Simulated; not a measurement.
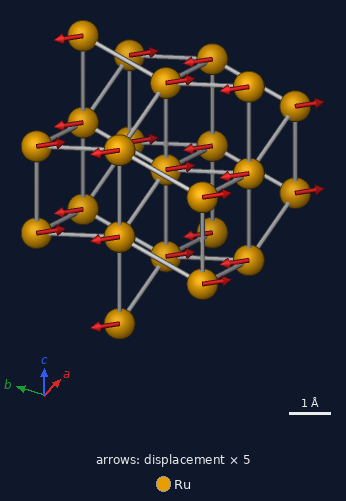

A relaxation of a crystal of Ru (a generated structure, set up in I4_1/amd). The starting structure is drawn; red arrows show the displacements (the part carried along by the change of the cell is left out), magnified 5 times.

A ball-and-stick model of the atoms within 4.2 Å of the atom that moves most (axes of the conventional cell (2 times the calculation's cell)), seen from a free direction. Lengths and directions refer to the drawn axes.

Phase: beta-Sn type.

The calculation used an electronic-structure code, DFT, PBE, plane waves (420 eV) with PAW, scalar-relativistic.

The input:
```yaml
crystal:
  lattice:
    - [-2.3533498774, 2.3533498774, 1.2849290331]
    - [2.3533498774, -2.3533498774, 1.2849290331]
    - [2.3533498774, 2.3533498774, -1.2849290331]
  atoms:
    - { symbol: Ru, position: [0.0, 0.0, 0.0] }
    - { symbol: Ru, position: [0.75, 0.25, 0.5] }
hamiltonian:
  xc: pbe
  pseudopotentials:
    kind: paw
    paw:
      Ru: "pseudopotentials/Ru.paw"
basis:
  ecutwfc: 420
  fft_grid_basis: typed
kpoints:
  mp_grid: { grid: [14, 14, 10], shift: [0, 0, 0] }
magnetization:
  spin_polarized: false
scf:
  occupations: { method: fermi_dirac, width: 0.1 }
relax:
  max_steps: 60
  f_tol: 0.01
  cell: {}
```

Run as
```bash
dft run input.yaml --threads 1 --pin off --max-ram 3584MiB --backend cpu --events-out ev --progress --plain --runs-dir out
```

**What did the optimiser do to the structure, and how much energy did it gain?**

After 15 accepted moves (17 points after the start) the energy has fallen by 671 meV per atom. Largest force component: 0.004 eV/Å at the start, 0.0018 eV/Å at the end. Pressure: 22.31 GPa at the start and 0.00 GPa at the end. At 2 points the geometry stayed and the basis and grid were re-selected for the new cell (energy shift of 42.7 meV per atom at most each time). The largest moves relative to the cell, 0.15 Å, are those of Ru1 and Ru2. Ru1 goes along [1 −1 0]. The drawn cell changes as follows: a = b 4.707 → 5.021 Å (+6.7 %), c 2.570 → 2.728 Å (+6.2 %), α 90.0° → 105.8°, β 90.0° → 105.8°, γ 90.0° → 105.7°; the volume changes by +3.8 %. Among the contacts that change: Ru1–Ru1 3.568 → 2.706 Å, Ru1–Ru2 3.042 → 2.561 Å, Ru1–Ru2 (another image) 2.439 → 2.676 Å, Ru1–Ru1 (another image) 2.570 → 2.728 Å. New near contacts form: Ru1–Ru1 (3.57 → 2.71 Å), Ru2–Ru2 (3.57 → 2.71 Å). Among the angles between lasting bonds that change: Ru2–Ru1–Ru2 94.0° → 60.7°, Ru1–Ru1–Ru2 74.7° → 57.8°, Ru1–Ru1–Ru2 105.3° → 122.2°. The space group (tolerance 0.01 Å) goes from I4_1/amd (No. 141) to Cmcm (No. 63).

Cost: the PBE relaxation behind this (2 atoms in its input) needed 7 min of wall time on one thread of Intel Xeon Platinum 8259CL (Skylake/Cascade Lake). The host was shared with other jobs. The program was a development build.
